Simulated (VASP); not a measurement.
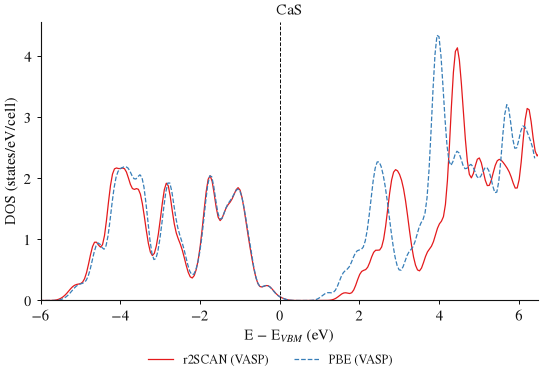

Total densities of states of CaS, space group Pm-3m, 2 atoms in the cell, CsCl type, hydrostatic strain −3.9%, by two methods on the same cell. The curves are built from the levels of the k mesh with Gaussians 0.3 eV wide, which also blur the band edges. Each is counted from its own valence-band top.

Q: What changes from one method to the other?

A: r2SCAN (VASP) gives a gap of 1.51 eV and PBE (VASP) gives a gap of 1.10 eV. In the window shown, the tallest filled peak lies at −4.1 eV in r2SCAN (VASP) and −3.9 eV in PBE (VASP).

Settings. r2SCAN (VASP): DFT, r2SCAN, plane waves, PAW, 8×8×8 k mesh, 520 eV cutoff (VASP 6.6.1). PBE (VASP): DFT, PBE, plane waves, PAW, 8×8×8 k mesh, 520 eV cutoff, Fermi-Dirac smearing of 0.02 eV (VASP 6.6.1).

Wall time of the runs with 2 atoms in the input: PBE single point, 21 s; r2SCAN single point, 59 s. They ran on one MPI rank of Intel Xeon Platinum 8488C. The times give a sense of scale, and aren't a controlled comparison. The hosts were shared with other jobs.
